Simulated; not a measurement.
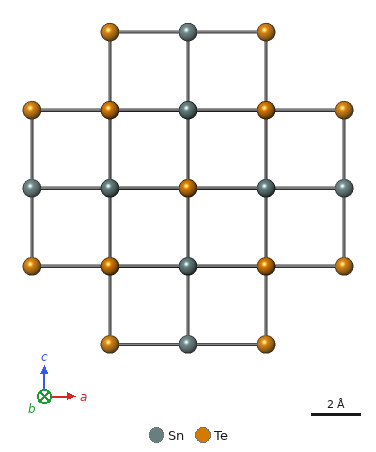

Starting structure of a crystal of SnTe (built on the rocksalt type). The picture is a ball-and-stick view of the conventional cell (4 times the calculation's cell), seen along the b axis. Lengths and directions refer to the drawn axes.

Computed with DFT, r2SCAN, plane waves, PAW.

The input:
```yaml
crystal:
  lattice:
    - [0.0, 3.2053449938, 3.2053449938]
    - [3.2053449938, 0.0, 3.2053449938]
    - [3.2053449938, 3.2053449938, 0.0]
  atoms:
    - { symbol: Sn, position: [0.0, 0.0, 0.0] }
    - { symbol: Te, position: [0.5, 0.5, 0.5] }
kpoints:
  mp_grid: { grid: [6, 6, 6] }
hamiltonian:
  xc: r2scan
scf:
  occupations: { method: fermi_dirac, width: 0.02 }
relax:
  f_tol: 0.005
  cell: {}
```

Run as
```bash
dft run input.yaml --threads 2 --pin off --max-ram 2211MiB --backend cpu --events-out ev --progress --plain --runs-dir out
```

Where does the relaxation end?

The energy falls by 2.0 meV per cell of the calculation in 2 accepted moves (3 points after the start). All forces vanish by symmetry, so only the cell relaxes. Pressure: −0.65 GPa at the start and 0.00 GPa at the end. The SCF was repeated once at an unchanged geometry on a basis and grid sized afresh for the cell, which shifted the energy by 0.1 meV per cell of the calculation at most. No atom moves by more than 0.005 Å relative to the cell. The volume changes by −1.5 %, with a = b = c 6.411 → 6.379 Å (−0.5 %). Among the contacts that change: Sn1–Te2 3.205 → 3.189 Å. The space group stays Fm-3m (No. 225).

The structure at the end:

```
Sn Te
1.0
     0.00000    3.18933    3.18933
     3.18933    0.00000    3.18933
     3.18933    3.18933    0.00000
Sn Te
1 1
Direct
  0.00000 0.00000 0.00000
  0.50000 0.50000 0.50000
```

The r2SCAN relaxation behind this (2 atoms in its input) took 14 s on 2 threads of Arm Neoverse N1. The host was shared with other jobs. The program was a development build.
